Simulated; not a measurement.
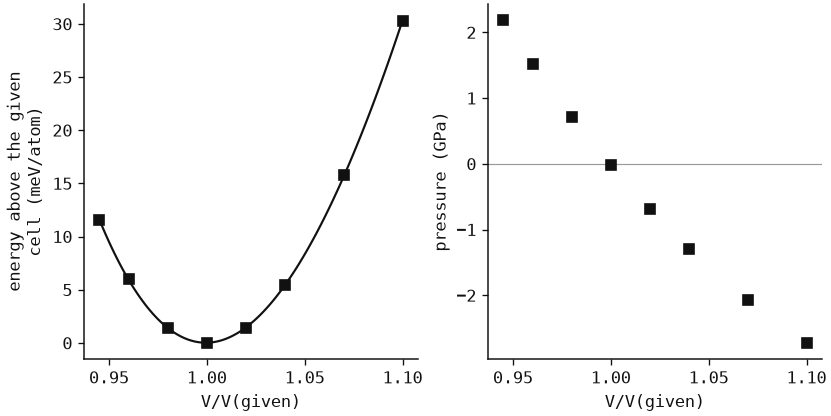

The picture above shows the energy above the given cell and pressure against V/V(given) for SrPb₃, space group Pm-3m (No. 221) (cell built by us, not taken from a database).

Cell as given: a = 5.055 Å, b = 5.055 Å, c = 5.055 Å, α = 90.00°, β = 90.00°, γ = 90.00°; 4 atoms.

Calculation: plane-wave density functional theory, PAW datasets, Gaussian smearing 0.05 eV: equation of state, the given cell scaled in volume with shape and atoms relaxed at each volume (as far as symmetry leaves them free); third-order Birch-Murnaghan fit. Level: PBE, no spin polarisation.

- PAW set: soft_2
- wave cutoff: 420 eV
- k mesh: 8×8×8
- symmetry use: detected

V(given) is 32.28 Å³/atom.

Tabulate the plotted points.

| V/V(given) | energy above the given cell (meV/atom) | pressure (GPa) |
| --- | --- | --- |
| 0.945 | 11.60 | 2.182 |
| 0.960 | 5.98 | 1.523 |
| 0.980 | 1.44 | 0.717 |
| 1.000 | 0.00 | −0.015 |
| 1.020 | 1.41 | −0.687 |
| 1.040 | 5.44 | −1.292 |
| 1.070 | 15.74 | −2.070 |
| 1.100 | 30.30 | −2.724 |

Time and hardware: 8 of the runs behind this (PBE single point; inputs of 4 atoms) took 2 to 16 s of wall time each (median 2.1 s), on 2 threads of Intel Xeon 6975P-C (Granite Rapids). The hosts were shared, so the times are rough. The program was a development build.
